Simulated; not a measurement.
**Two runs on MoS**

System: MoS (Fm-3m, 2 atoms in the cell).
Method of run A: DFT PBEsol, scalar-relativistic, plane waves, PAW, no spin polarisation.

The structure was built on a prototype by a generator; it need not be a known phase. Text and figures count atoms from 1; the logs count them from 0 in places.

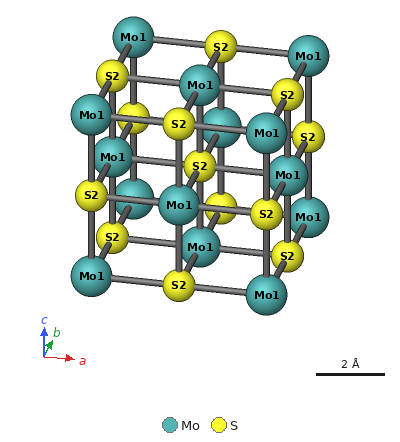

**Figure 1.** The structure as given in the input (ball-and-stick view of the cell 4 times as large as that of the calculation, set on its symmetry axes, seen at an oblique angle; atoms are numbered from 1 in the order of the input). An atom can appear more than once, as a periodic image.

The input, run A:
```yaml
crystal:
  lattice:
    - [0.0, 2.6715337942, 2.6715337942]
    - [2.6715337942, 0.0, 2.6715337942]
    - [2.6715337942, 2.6715337942, 0.0]
  atoms:
    - { symbol: Mo, position: [0.0, 0.0, 0.0] }
    - { symbol: S, position: [0.5, 0.5, 0.5] }
basis:
  ecutwfc: 420
kpoints:
  mp_grid: { grid: [14, 14, 14] }
hamiltonian:
  xc: pbesol
scf:
  occupations: { method: gaussian, width: 0.1 }
  lower_state_search: "off"
output:
  forces: true
  stress: true
  eigenvalues: true
```

Launched with:
```bash
dft run input.yaml --threads 1 --pin off --max-ram 2560MiB --backend cpu --events-out ev --progress --plain --runs-dir out
```

Hardware: 1 thread of Intel Xeon @ 2.50GHz (Skylake/Cascade Lake), 32 GiB of memory available, shared host.

Output, shortened to warnings, some set-up lines, iterations and results (run A):
```
Basis set: ecut = 420 eV, 725 PW (Γ), exchange–correlation on 54×54×54 points (8 copies of the dense FFT grid, shifted against one another)
Symmetry: 48 space group operations
k-points: 104 of 2744
Initial density: superposition of atomic densities (neutral atoms: chi_scale 0, normalization atom), corrected by the library's trained network
[...]
SCF iter   1: F=—  HF=-5781.232702 eV  |F-HF|=—  |Δ(HF+E_count)|=         —  Δρ=7.10e-3  dr2=1.62e-2  ethr=1.77e-3  ⟨swp⟩=5.0  Hψ=8235  notcnv=0
SCF iter   2: F=—  HF=-5781.229110 eV  |F-HF|=—  |Δ(HF+E_count)|=   3.59e-3  Δρ=3.85e-3  dr2=4.14e-3  ethr=8.09e-5  ⟨swp⟩=1.0  Hψ=2295  notcnv=0
SCF iter   3: F=—  HF=-5781.228040 eV  |F-HF|=—  |Δ(HF+E_count)|=   1.07e-3  Δρ=6.29e-4  dr2=1.98e-4  ethr=2.07e-5  ⟨swp⟩=2.2  Hψ=2120  notcnv=0
SCF iter   4: F=—  HF=-5781.228014 eV  |F-HF|=—  |Δ(HF+E_count)|=   2.58e-5  Δρ=2.09e-4  dr2=1.64e-5  ethr=9.90e-7  ⟨swp⟩=2.3  Hψ=2012  notcnv=0
SCF iter   5: F=—  HF=-5781.228019 eV  |F-HF|=—  |Δ(HF+E_count)|=   5.22e-6  Δρ=5.33e-5  dr2=1.01e-6  ethr=8.20e-8  ⟨swp⟩=2.1  Hψ=1816  notcnv=0
SCF iter   6: F=-5781.228020 eV  HF=-5781.228020 eV  |F-HF|=4.50e-9  |Δ(HF+E_count)|=   3.37e-7  Δρ=1.00e-5  dr2=3.23e-8  ethr=5.00e-10  ⟨swp⟩=5.0  Hψ=6299  notcnv=0
SCF 1 converged in 6 iterations: F = -5781.228020 eV  dr2 = 3.23e-8
SCF converged after 6 iterations
Free energy (F): -5781.228020 eV
Harris-Foulkes:  -5781.228020 eV  (|F-HF|=4.50e-9)
Internal energy: -5781.207221 eV  (E = F + TS)
E sigma→0 (E₀):  -5781.217621 eV
Entropy (-TS):   -0.020798 eV (-10.399 meV/atom)
Fermi energy:    12.429679 eV
--- Per-component energies (eV) ---
  E_band       = -148.529534
  E_kinetic    = 541.418534
  E_local      = -1226.473861  (includes V_loc(G=0)·N_el)
  E_nonlocal   = 175.074112
  E_hartree    = 411.084523
  E_xc         = -274.200908
  E_vxc        = -310.230723  (∫ρ·V_xc dr)
  E_paw        = -3728.358455  (= ΣΔE_a)
  E_vpaw       = -150.490370  (= ΣTr[D̂ρ^β])
  E_aug_tail   = 0.000036  (compensation charges beyond the density's cutoff)
  E_ewald      = -1680.022451
  E_core_change = 0.271249  (= ΣΔE_core)
  E_smearing   = -0.020798  (= −TS)
  E_closure    = -0.000000  (closes the sum)
  Σ components = -5781.228020   (vs F -5781.228020, Δ=0.00e0)
--- Forces (eV/Å), atoms counted from 1 ---
  atom   1  Mo    -0.00000000    -0.00000000    -0.00000000
  atom   2  S      0.00000000    -0.00000000    -0.00000000
  max |Σ_I F_I| component: 2.26e-30 eV/Å
--- Stress (GPa, compression-positive) ---
      -27.420032      -0.000000       0.000000
       -0.000000     -27.420032       0.000000
        0.000000      -0.000000     -27.420032
  P = ⅓ Tr σ = -27.4200 GPa (-274.200 kbar)
```

The input of run B differs as follows (lines with − go, lines with + come):
```diff
-    - { symbol: Mo, position: [0.0, 0.0, 0.0] }
+    - { symbol: Mo, position: [0.0, 0.0, 0.0], spin: 3.5 }
+  populations: true
+magnetization:
+  spin_polarized: true
```

Predict how the results change.

With the same functional and potentials, run B lies 68.1 meV per atom lower. The pressure goes from −27.42 to −18.14 GPa. With spin allowed, the absolute moment of the cell comes to 2.69 μB. Exchange favours parallel spins in the open shell, so the polarised state lies below the unpolarised one. The SCF takes 9 iterations against 6. On the same kind of shared host run B took about 3 times as long. The two runs start from different initial densities, which also moves the count.

Output, shortened to warnings, some set-up lines, iterations and results (run B):
```
Basis set: ecut = 420 eV, 725 PW (Γ), exchange–correlation on 54×54×54 points (8 copies of the dense FFT grid, shifted against one another)
Symmetry: 48 space group operations
k-points: 104 of 2744
Initial density: superposition of atomic densities (chi_scale 0.1, normalization cell)
[...]
SCF iter   1: F=—  HF=-5781.924598 eV  |F-HF|=—  |Δ(HF+E_count)|=         —  Δρ=5.15e-2 (↑5.15e-2 ↓2.04e-2)  dr2=2.70e0  dr2_m=1.75e-1  M=2.632 μB ∫|m|=2.642 μB  β_m=0.30  …
SCF iter   2: F=—  HF=-5781.478038 eV  |F-HF|=—  |Δ(HF+E_count)|=   4.47e-1  Δρ=3.28e-2 (↑3.28e-2 ↓1.30e-2)  dr2=7.84e-1  dr2_m=9.06e-2  M=2.812 μB ∫|m|=2.828 μB  β_m=0.30  …
SCF iter   3: F=—  HF=-5781.380099 eV  |F-HF|=—  |Δ(HF+E_count)|=   9.79e-2  Δρ=2.19e-2 (↑2.19e-2 ↓9.38e-3)  dr2=2.68e-1  dr2_m=4.33e-2  M=2.811 μB ∫|m|=2.828 μB  β_m=0.53  …
SCF iter   4: F=—  HF=-5781.358057 eV  |F-HF|=—  |Δ(HF+E_count)|=   2.20e-2  Δρ=5.89e-3 (↑5.89e-3 ↓3.72e-3)  dr2=8.06e-3  dr2_m=4.34e-3  M=2.751 μB ∫|m|=2.762 μB  β_m=0.74  …
SCF iter   5: F=—  HF=-5781.363882 eV  |F-HF|=—  |Δ(HF+E_count)|=   5.82e-3  Δρ=8.22e-4 (↑8.22e-4 ↓6.44e-4)  dr2=7.50e-5  dr2_m=1.51e-4  M=2.700 μB ∫|m|=2.706 μB  β_m=0.84  …
SCF iter   6: F=—  HF=-5781.364102 eV  |F-HF|=—  |Δ(HF+E_count)|=   2.21e-4  Δρ=2.47e-4 (↑2.47e-4 ↓2.27e-4)  dr2=3.86e-6  dr2_m=1.77e-5  M=2.692 μB ∫|m|=2.697 μB  β_m=0.92  …
SCF iter   7: F=—  HF=-5781.364124 eV  |F-HF|=—  |Δ(HF+E_count)|=   2.22e-5  Δρ=8.70e-5 (↑8.70e-5 ↓6.68e-5)  dr2=5.14e-7  dr2_m=1.84e-6  M=2.688 μB ∫|m|=2.692 μB  β_m=0.96  …
SCF iter   8: F=—  HF=-5781.364127 eV  |F-HF|=—  |Δ(HF+E_count)|=   2.23e-6  Δρ=2.13e-5 (↑2.13e-5 ↓1.57e-5)  dr2=3.46e-8  dr2_m=1.09e-7  M=2.687 μB ∫|m|=2.690 μB  β_m=0.98  …
SCF iter   9: F=-5781.364127 eV  HF=-5781.364127 eV  |F-HF|=3.40e-10  |Δ(HF+E_count)|=   1.50e-7  Δρ=2.24e-6 (↑2.24e-6 ↓1.39e-6)  dr2=1.47e-9  dr2_m=9.06e-10  M=2.686 μB …
SCF 1 converged in 9 iterations: F = -5781.364127 eV  dr2 = 1.47e-9
SCF converged after 9 iterations
Magnetization: 2.6860 μB (11.3430 up, 8.6570 down)
Absolute magnetization: 2.6900 μB (∫|ρ↑−ρ↓|, with the PAW one-centre terms)
Spin contamination: 0.0158 ħ² per cell (⟨S²⟩ above its minimum at these occupations)
Per-site moments (μB) at R_I (Å): [(2.067439620885803, 1.1020076901075002), (0.04327002239503935, 1.1020076901075002)]
Free energy (F): -5781.364127 eV
Harris-Foulkes:  -5781.364127 eV  (|F-HF|=3.40e-10)
Internal energy: -5781.355593 eV  (E = F + TS)
E sigma→0 (E₀):  -5781.359860 eV
Entropy (-TS):   -0.008534 eV (-4.267 meV/atom)
Fermi energy:    12.414683 eV
--- Per-component energies (eV) ---
  E_band       = -145.750985
  E_kinetic    = 544.404846
  E_local      = -1232.350751  (includes V_loc(G=0)·N_el)
  E_nonlocal   = 176.461860
  E_hartree    = 414.625915
  E_xc         = -275.509932
  E_vxc        = -311.929435  (∫ρ·V_xc dr)
  E_paw        = -3729.236366  (= ΣΔE_a)
  E_vpaw       = -151.590437  (= ΣTr[D̂ρ^β])
  E_aug_tail   = 0.000038  (compensation charges beyond the density's cutoff)
  E_ewald      = -1680.022451
  E_core_change = 0.271249  (= ΣΔE_core)
  E_smearing   = -0.008534  (= −TS)
  E_closure    = 0.000000  (closes the sum)
  Σ components = -5781.364127   (vs F -5781.364127, Δ=0.00e0)
--- Forces (eV/Å), atoms counted from 1 ---
  atom   1  Mo    -0.00000000     0.00000000    -0.00000000
  atom   2  S      0.00000000    -0.00000000     0.00000000
  max |Σ_I F_I| component: 2.37e-30 eV/Å
--- Stress (GPa, compression-positive) ---
      -18.144869       0.000000       0.000000
        0.000000     -18.144869      -0.000000
        0.000000       0.000000     -18.144869
  P = ⅓ Tr σ = -18.1449 GPa (-181.449 kbar)
--- Löwdin populations: 2 sites ---
  site symbol       q [e]    m [muB]
     0     Mo     13.6421     2.6461
     1      S      6.2478     0.0216
  spilling = 0.005507 (of n_electrons = 20.000000)
```

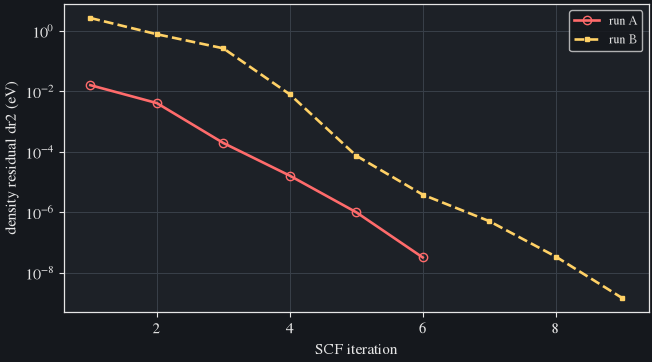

**Figure 2.** Convergence of the two runs: density residual dr2 against the SCF iteration. Run A takes 6 iterations in all, and run B takes 9.

The two runs side by side:

```csv
quantity,run A,run B
outcome,converged,converged
free energy per atom (eV),−2890.6140,−2890.6821
"energy per atom, smearing taken to zero (eV)",−2890.6088,−2890.6799
gap on the mesh (eV),0.00,0.00
pressure (GPa),−27.42,−18.14
largest force (eV/Å),0.000,0.000
SCF iterations,6,9
irreducible k-points,104,104
plane waves at Γ,725,725
net moment of the cell (μB),–,2.69
absolute moment of the cell (μB),–,2.69
wall time (shared host),3.8 s,11 s
```

For run A: The cell is under a tension of 27 GPa at this level, so it is not at its volume of zero pressure. For run B: The cell is under a tension of 18.1 GPa at this level, so it is not at its volume of zero pressure.
